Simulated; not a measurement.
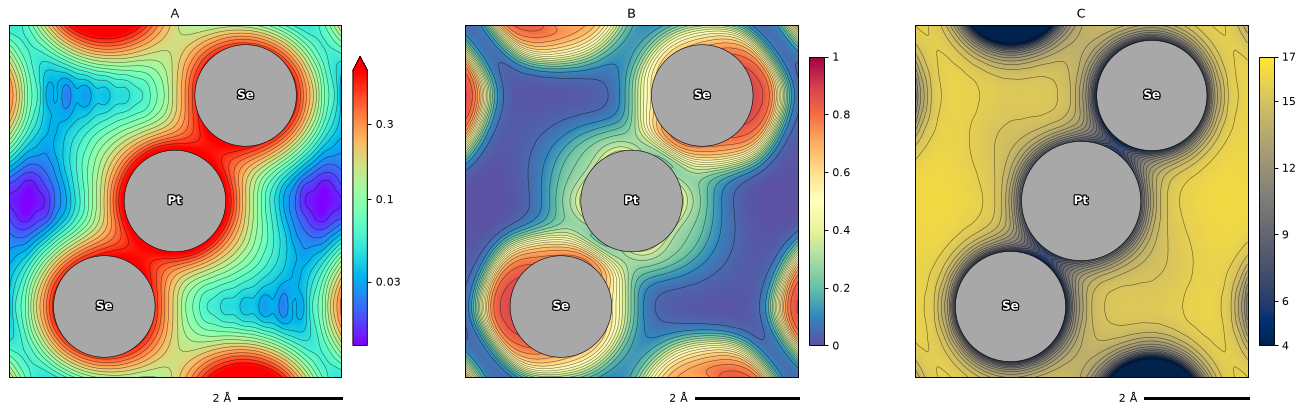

PtSe₂: 3 fields on the (110) plane of the conventional cell, with unlabelled colour scales. Grey discs cover the atomic cores.

Space group P-3m1; started from the 1T (CdI2) bulk prototype, which need not be the ambient phase; changed on purpose from its base cell (epitaxial xy strain -4.0%); computed pressure about 8 GPa in this cell.

Computed with an electronic-structure code, DFT, PBE, plane waves, PAW.

> The panels show electron localisation function, electrostatic potential energy of an electron and valence pseudo-density in some order. Assign them.

Panel A: valence pseudo-density. Panel B: electron localisation function. Panel C: electrostatic potential energy of an electron (low next to the atoms, rising into the space between them). From the grid: Pt–Se (2.49 Å): ρ at the midpoint is about 0.6 e/Å³; the ELF is about 0.50 at the midpoint.

Time and hardware: the PBE single point behind this (3 atoms in its input) needed 3.9 s (wall time) on 2 threads of AMD EPYC 7R13 (Zen 3), with a peak memory of 0.58 GiB. The host was shared with other jobs. The program was a development build.
